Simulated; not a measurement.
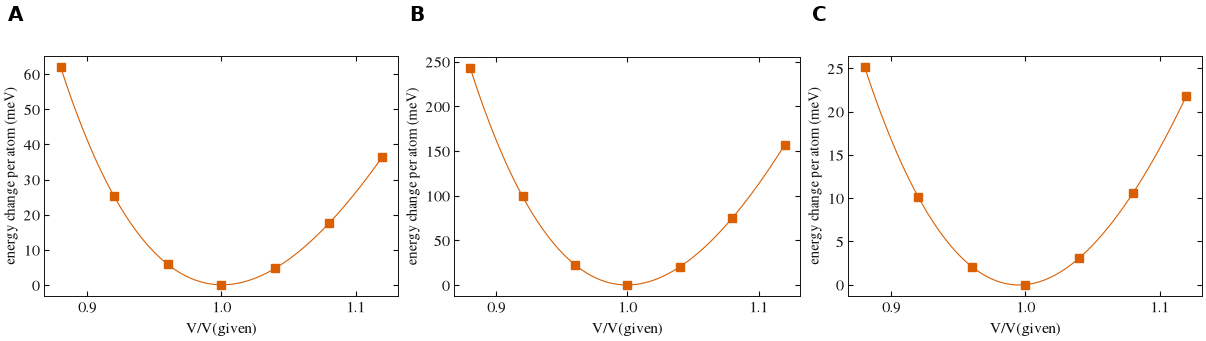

Each panel shows the energy change per atom against V/V(given) for one of these solids: Ba, P6/mmm (No. 191), 68.2 Å³/atom; Os, Fd-3m (No. 227), 21.6 Å³/atom; Zn, P6_3/mmc (No. 194), 15.7 Å³/atom.

Calculation: plane-wave DFT, scalar-relativistic PAW made under PBE with cores redone for the functional, no dispersion; the given relaxed cell is scaled uniformly, energy at zero smearing counts from the unscaled cell, pressure at the given Fermi-Dirac smearing is positive in compression. Level: revPBE, no spin polarisation.

Which panel belongs to which solid?

A is Zn (energy change per atom from 0.00 meV to 62.05 meV, V0 15.67 Å³/atom, B0 66.4 GPa); B is Os (energy change per atom from 0 meV to 243 meV, V0 21.63 Å³/atom, B0 198 GPa); C is Ba (energy change per atom from 0.00 meV to 25.17 meV, V0 67.85 Å³/atom, B0 7.64 GPa).

Timing: 21 timed runs behind this (revPBE equation of state; inputs of 2 to 3 atoms) needed 1 to 7.8 s of wall time each (median 1.2 s), on 2 to 4 threads (processor not recorded). The program was a development build.
